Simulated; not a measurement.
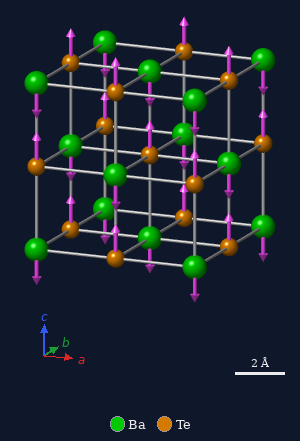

The lowest optical mode of a crystal of BaTe (a generated structure), space group Fm-3m (No. 225), at the zone centre. The pink arrows give the relative displacements of the atoms. The picture is a ball-and-stick view of the conventional cell (4 times the calculation's cell), seen slightly off an axis. Lengths and directions refer to the drawn axes.

Level of theory: DFT PBE, scalar-relativistic, plane waves, PAW.

The input:
```yaml
crystal:
  lattice:
    - [0.0, 3.5325585081, 3.5325585081]
    - [3.5325585081, 0.0, 3.5325585081]
    - [3.5325585081, 3.5325585081, 0.0]
  atoms:
    - { symbol: Ba, position: [0.0, 0.0, 0.0] }
    - { symbol: Te, position: [0.5, 0.5, 0.5] }
basis:
  ecutwfc: 420
kpoints:
  mp_grid: { grid: [8, 8, 8] }
hamiltonian:
  xc: pbe
scf:
  occupations: { method: fixed }
output:
  eigenvalues: true
phonons:
  method: dfpt
  dielectric: true
  rigid_motions: translations
  eigenvectors: true
  qmesh: [2, 2, 2]
  temperatures: { t_max: 1000, t_step: 100 }
  qpath:
    path:
      - [[0.0, 0.0, 0.0], [0.5, 0.0, 0.5], [0.625, 0.25, 0.625]]
      - [[0.375, 0.375, 0.75], [0.0, 0.0, 0.0], [0.5, 0.5, 0.5], [0.5, 0.25, 0.75], [0.5, 0.0, 0.5]]
    npoints: 8
```

Launched with:
```bash
dft run input.yaml --threads 1 --pin off --max-ram 2560MiB --backend cpu --events-out ev --progress --plain --runs-dir out
```

Frequencies are those without the non-analytic (LO–TO) term.

Question: Is the structure stable against all modes at this point?

Answer: Yes: this softest mode has a real frequency, and so have all others here. That speaks for this wave vector alone: the rest of the zone isn't judged here. This is the T₁u mode (triply degenerate; one member of the set is drawn) at 10.9 meV, the only optical level, infrared-active by symmetry. The Te sublattice moves against the Ba sublattice, along c; it stretches short Ba–Te bonds (3.53 Å); the kinetic energy is shared as Te 52 %, Ba 48 %. Its infrared intensity is 7 (D/Å)²/amu for the set. The value is the transverse one; the longitudinal partner lies at 132 cm⁻¹.

The PBE phonon run behind this took 2.6 min on one thread of Intel Xeon at 2.7 GHz, with a peak memory of 0.94 GiB. The host was shared, and the program was a development build.
